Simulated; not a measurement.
System: SiC.

Calculation: a formula put on the sites of a structure type, uncorrected energy per atom over the elements' standard states (H N O F Cl as gases), plane-wave PAW DFT, cell and atoms relaxed at 0 K and 0 GPa, spin start parallel or as listed, metals to 4 meV/atom. Level: PBE, no spin polarisation.

wave cutoff 420 eV.

The names give the starting types; a cell can relax into another structure.

Predict the formation energy of each starting structure type. The cases: CrB type; litharge type; CoO type.

The lowest is CrB type, at 0.475 eV/atom; the next, CoO type, is 0.059 eV/atom higher.

| starting structure type | formation energy (eV/atom) | volume per atom (Å³) | final space group number |
| --- | --- | --- | --- |
| CrB type | 0.475 | 10.14 | 63 |
| litharge type | 1.370 | 11.37 | 129 |
| CoO type | 0.534 | 8.35 | 225 |

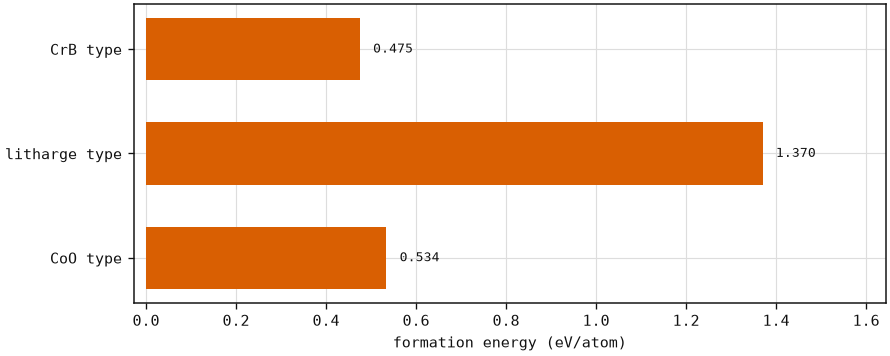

Run times: 3 timed runs behind this (PBE cell relaxation; inputs of 2 to 4 atoms) took 9.2 s to 2.2 min of wall time each, on one thread of Arm Neoverse V1. The hosts were shared, so the times are rough. The program was a development build.
